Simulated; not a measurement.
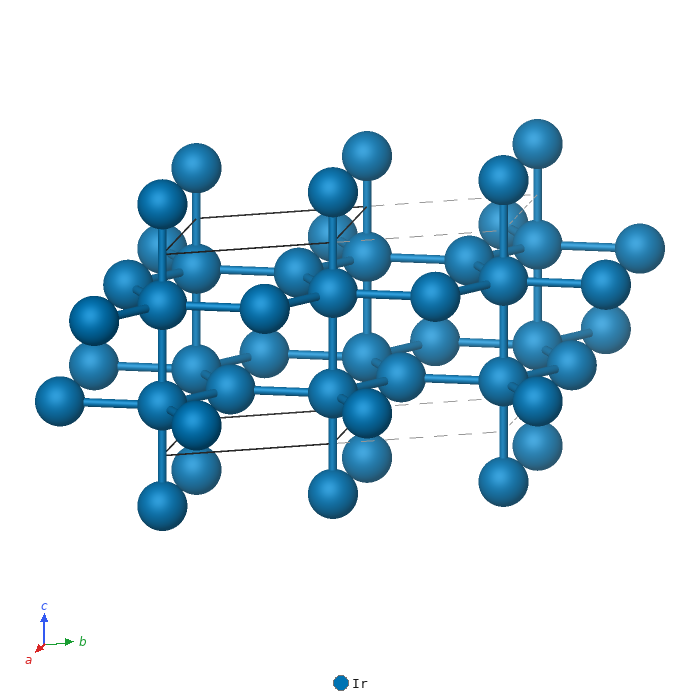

The compound is Ir (space group P6_3/mmc, No. 194), taken as coordinates from a relaxation with the program, DFT PBEsol, scalar-relativistic, plane waves, PAW; the starting structure was generated, so it need not be a known form of this composition.

Bonds are taken as Ir–Ir below 2.7 Å. Atoms with one bond or none are removed and atoms with two bonds are replaced by edges, until no such atom is left.

### What kind of net remains, and which atoms are its nodes?

A binodal (3,5)-connected, three-periodic net: Ir(2d) is a 3-connected node; Ir(2b) is a 5-connected node, in the ratio 1:1.

### Is the net interpenetrated?

It is a single net, without interpenetration.

### How many nodes does the smallest cycle have?

Six.

The simplified net, drawn on the atoms' positions. Nodes are coloured by topological kind. Edges to nodes outside the piece are drawn as stubs.

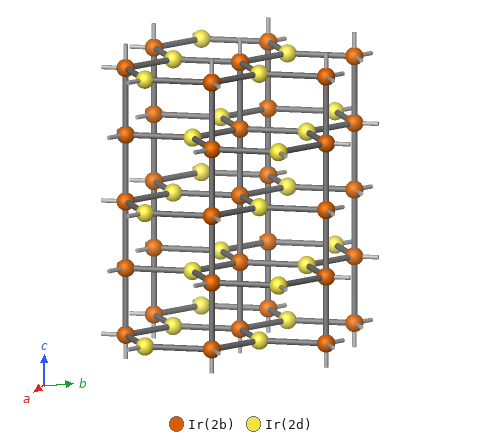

Timing: the PBEsol cell relaxation behind this (4 atoms in its input) took 38 s on one thread (processor not recorded). The program was a development build.
